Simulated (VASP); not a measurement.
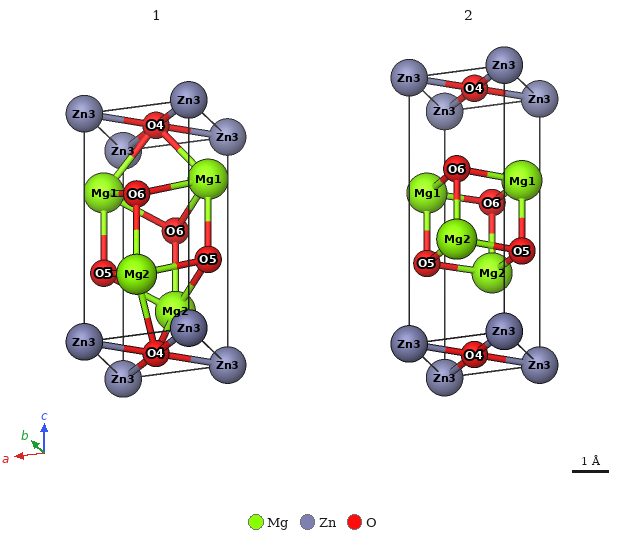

Two geometries of solid Mg2ZnO3 (a generated structure, set up in P-4m2), drawn at one scale. One is the start of a relaxation, the other its converged end. The picture is a ball-and-stick view of the cell of the calculation, seen from a free direction.

The calculation used VASP, Kohn-Sham DFT of a periodic cell, PBE, VASP PAW PBE potentials, recommended. Settings: plane-wave cutoff 520 eV; k-point mesh 4 × 4 × 2; occupations gaussian; smearing width 0.15 eV; no spin polarisation.

Q: Which one is relaxed?

A: Structure 2 is the relaxed one. The run lets cell and atoms move. After 11 geometry steps the energy has fallen by 1008 meV per atom. Largest force component: 5.5 eV/Å at the start, 0.044 eV/Å at the end. Pressure: −7.94 GPa at the start and −0.19 GPa at the end. The largest moves relative to the cell, 0.85 Å, are those of Mg1 and Mg2. Mg2 goes along +c. By element the largest moves are Mg 0.85 Å, O 0.13 Å. Zn stays in place. The drawn cell changes as follows: a = b 3.179 → 2.894 Å (−9.0 %), c 6.968 → 8.130 Å (+16.7 %); the volume changes by −3.3 %. Near-neighbour distances that change, for instance: Mg1–Zn3 2.442 → 3.339 Å, Mg1–O4 2.442 → 3.339 Å, Mg1–O6 2.389 → 2.047 Å, Mg1–O5 2.453 → 2.149 Å. Near contacts open: Mg1–O4 (2.44 → 3.34 Å), Mg2–O4 (2.44 → 3.34 Å). Among the angles between lasting bonds that change: O5–Mg2–O5 140.4° → 178.0°, Mg1–O6–Mg1 140.4° → 178.0°, O5–Mg2–O6 70.2° → 91.0°. The space group stays P-4m2 (No. 115).

The PBE cell relaxation behind this (6 atoms in its input) took 93 s (wall time) on one MPI rank of Intel Xeon Platinum 8259CL (Skylake/Cascade Lake). Command: `mpirun -np 1 vasp_std > vasp.out`. The host was shared with other jobs.
